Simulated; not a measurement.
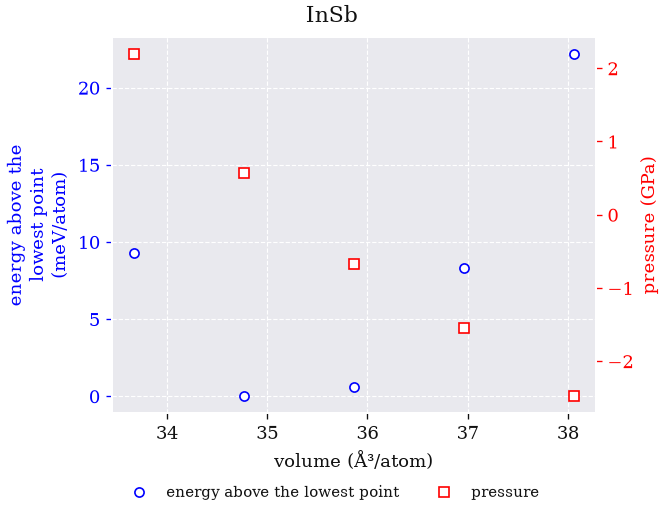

Method: equation of state of a cubic crystal from periodic Kohn-Sham density functional theory without spin; pressure corrected for the finite basis (development build). Level: HSE06.

- structure type: zinc blende
- atoms in cell: 2
- space group number: 216
- lattice centring: face-centred primitive
- k mesh: 4×4×4
- occupation method: Fermi–Dirac
- occupation width: 0.05 eV
- wave cutoff: 420 eV
- datasets: soft-1 PAW
- density tolerance: 1e-10 eV
- bands: 18
- density cutoff ratio: 4
- search for lower states: default
- exchange singularity: Wigner-Seitz

Energy above the lowest point and pressure against volume for InSb, space group F-43m (No. 216) (one of a set of cubic test structures, which need not be the stable phase).

The energy above the lowest point is 9.3 meV/atom at volume 33.67 Å³/atom and 22.2 meV/atom at 38.06 Å³/atom; the lowest computed point is at volume 34.76 Å³/atom (0.0 meV/atom). The pressure falls from 2.190 GPa at volume 33.67 Å³/atom to −2.479 GPa at 38.06 Å³/atom, and changes sign near 35.3 Å³/atom.

Limits of the calculation: coarse k-mesh, values are not converged in k.
